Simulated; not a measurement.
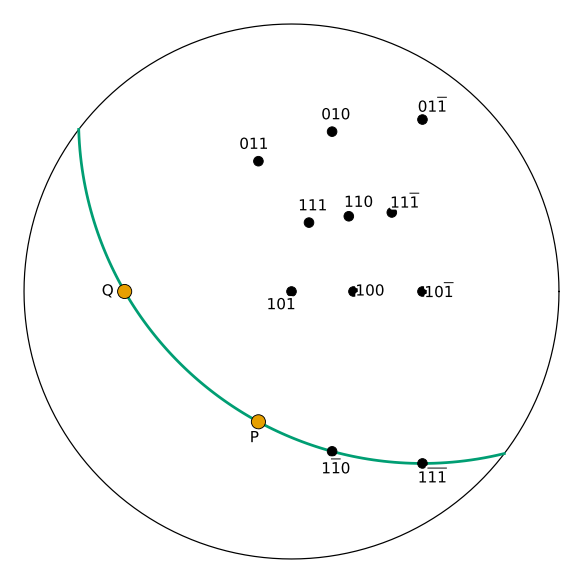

Crystal: Ta, the end point of a relaxation at fixed volume with the program, DFT r2SCAN, scalar-relativistic, plane waves, PAW; the starting structure was generated, so it need not be a known form of this composition. Stereographic projection of plane normals (upper hemisphere) centred on (1 0 1). Geometry calculated from the standardised cell; symmetry tolerance 0.002 Å.

a = 2.890 Å, b = 2.890 Å, c = 5.112 Å, α = 90.00°, β = 90.00°, γ = 120.00°.

Index the poles marked P, Q.

P is (1 −1 1), in four indices (1 −1 0 1), 53.4° from the centre; Q is (0 0 1), in four indices (0 0 0 1), 63.9° from the centre.

Which zone does the coloured great circle trace?

The zone [1 1 0]: its poles satisfy h + k = 0.

What is the angle between the normals of (1 −1 0) and (1 0 0), and what are their d_hkl = 1/|g|?

60.0°; d = 2.503 Å and 2.503 Å.

Cost: the r2SCAN fixed-volume relaxation behind this (2 atoms in its input) took 21 s of wall time on 2 threads (processor not recorded). The program was a development build.
